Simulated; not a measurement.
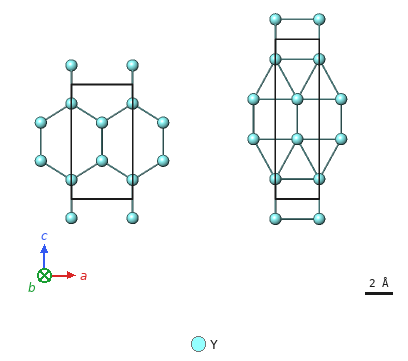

Two geometries of a crystal of Y (built on the random type) (coarse preliminary run), drawn at one scale. One is the start of a relaxation, the other its converged end. Style: ball-and-stick. Shown: the cell of the calculation, along the b axis.

Level of theory: DFT PBE, scalar-relativistic, plane waves, PAW. Set-up: plane-wave cutoff 420 eV; k-point mesh 4 × 4 × 2; occupations gaussian; smearing width 0.1 eV; no spin polarisation; cell and atoms relaxed; force threshold 0.04 eV/Å; at most 70 steps.

> Which geometry has the lower energy?

The right one is the relaxed one. Case: random cell with space group Pmna (No. 53). After 12 accepted moves (14 points after the start) the energy has fallen by 6.420 eV per cell of the calculation. The largest force component goes from 2.1 to 0.00069 eV/Å. Pressure: 0.92 GPa at the start and 0.01 GPa at the end. The SCF was repeated twice at an unchanged geometry on a basis and grid sized afresh for the cell, which shifted the energy by 67.0 meV per cell of the calculation at most. The largest moves relative to the cell, 0.58 Å, are those of Y atoms. The volume changes by −20.7 %, with a 4.641 → 3.326 Å (−28.3 %), b 4.189 → 3.326 Å (−20.6 %), c 8.685 → 12.113 Å (+39.5 %). Some distances before and after: Y–Y 4.641 → 3.326 Å, Y–Y 4.189 → 3.326 Å, Y–Y 2.735 → 3.455 Å, Y–Y 4.023 → 3.455 Å. Bond angles that change, for instance: Y–Y–Y 116.1° → 57.5°, Y–Y–Y 118.5° → 140.2°. The space group (tolerance 0.01 Å) goes from Pmna (No. 53) to I4_1/amd (No. 141). The run took of the order of 60 core-seconds on a shared host.

Limits of the set-up: the k-point mesh may be coarse for a cell with partly filled bands.
